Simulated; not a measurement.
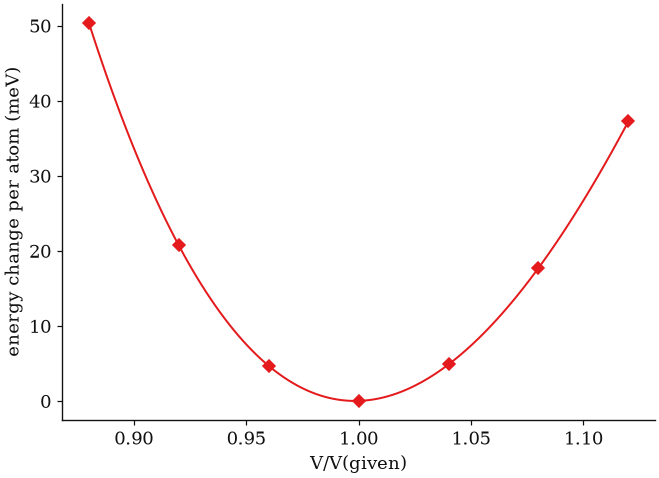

The picture above shows the energy change per atom against V/V(given) for Be, space group Im-3m (No. 229).

Starting cell:
```
Be
1.0
    -1.25118    1.25118    1.25118
     1.25118   -1.25118    1.25118
     1.25118    1.25118   -1.25118
Be
1
Direct
  0.00000 0.00000 0.00000
```

How it was computed, with an electronic-structure code: plane-wave DFT, scalar-relativistic PAW made under PBE with cores redone for the functional, no dispersion; the given relaxed cell is scaled uniformly, energy at zero smearing counts from the unscaled cell, pressure at the given Fermi-Dirac smearing is positive in compression. Level: BLYP, no spin polarisation.

- wave cutoff: 420 eV
- smearing width: 0.1 eV
- k mesh: 20×20×20

V(given) is 7.83 Å³/atom.

From this curve and the settings, what does the calculation give for the pressure at the same points?

The pressure falls from 19.13 GPa at V/V(given) 0.88 to −11.27 GPa at 1.12, and changes sign near 1.00.

```csv
V/V(given),pressure (GPa)
0.88,19.13
0.92,11.53
0.96,5.19
1.00,-0.10
1.04,-4.52
1.08,-8.21
1.12,-11.27
```

Run times: 7 timed runs behind this (BLYP equation of state) took 0.6 to 0.81 s of wall time each (median 0.68 s), on 2 threads (processor not recorded). The program was a development build.
